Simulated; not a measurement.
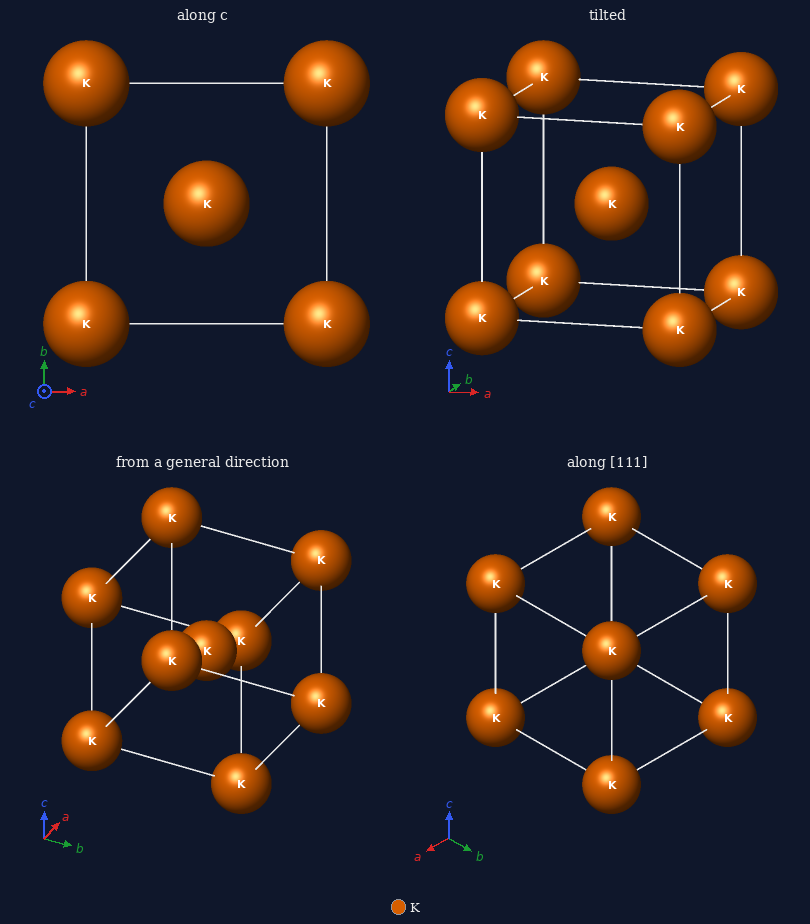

Drawn in the spheres-only manner and seen along the c axis, slightly off an axis, from a general direction and along [111]. The lines enclose the conventional unit cell; boundary atoms appear with their images.

> How many atoms are there in one cell?

2 (potassium), counting shared atoms by their share.

> Identify the Bravais lattice.

Body-centred cubic.

> Give the space group.

Im-3m (No. 229), with K on 2a.

> To which structure type does it belong?

Body-centred cubic (W type).

The initial geometry was the standard structure of this element. The cell was then set to another volume. It was run through an electronic-structure code as a DFT input.

A run of the r2SCAN single point behind this took 5.1 s on 2 threads (processor not recorded). The program was a development build.
